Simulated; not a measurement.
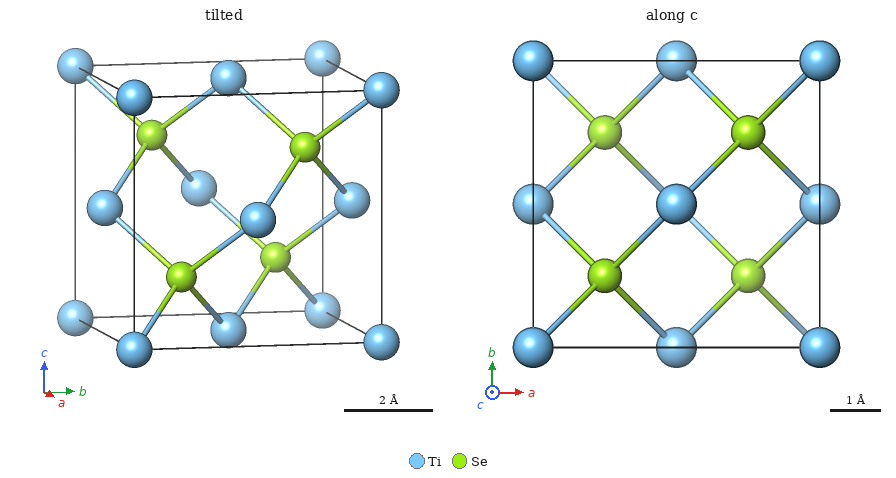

Structure drawing (ball-and-stick), viewed slightly off an axis and along the c axis. The conventional unit cell is drawn as a box.

TiSe, zinc blende (sphalerite type), space group F-43m (No. 216), a = 5.815 Å, b = 5.815 Å, c = 5.815 Å, α = 90.00°, β = 90.00°, γ = 90.00°. Origin of the cell: a structure type filled with these elements by a generator (whether the compound takes this form wasn't checked). Earlier steps of the study, as a rule a relaxation of our own, may have changed the cell and positions, so they can lie some per cent off the listed ones. A calculation with the program used it as input.

This one geometry was computed with an electronic-structure code (DFT, plane waves, PAW) at five levels of theory: PBEsol, PBE, PBE with spin-orbit coupling, LDA and r2SCAN.

Question: Which level gives the highest pressure at this volume, and what does that say about its equilibrium volume?

Answer: Highest: r2SCAN (2.8 GPa), which points to the largest equilibrium volume. Lowest, with the smallest volume: LDA (-6.1 GPa). Levels within 0.5 GPa of each other can't be told apart.

Question: How does the band gap change with the level of theory?

Answer: All levels give a metal.

Question: Collect the results in a table.

Answer:
| level | cutoff (eV) | k-mesh of the run's cell | gap (eV) | pressure (GPa) | absolute moment (μB/atom) |
| --- | --- | --- | --- | --- | --- |
| PBEsol | 420 | 10×10×10 | metal | -3.1 | 0.69 |
| PBE | 420 | 10×10×10 | metal | 0.1 | 0.74 |
| PBE with spin-orbit coupling | 420 | 10×10×10 | metal | 0.1 | 0.74 |
| LDA | 420 | 10×10×10 | metal | -6.1 | 0.51 |
| r2SCAN | 500 | 10×10×10 | metal | 2.8 | 1.07 |

Gaps are taken on the k-mesh, the band path or extra points of each run.

Wall time of the runs with 2 atoms in the input: LDA single point, 5.6 s; PBEsol single point, 6.3 s; PBE single point, 17 s; r2SCAN single point, 19 s; PBE single point with spin-orbit coupling, 70 s. They ran on 2 threads of Arm Neoverse V2. Launch command: `dft run input.yaml --threads 2 --pin off --max-ram 2662MiB --backend cpu --events-out ev --progress --plain --runs-dir out`. This isn't a like-for-like benchmark. The hosts were shared, and the program was a development build.
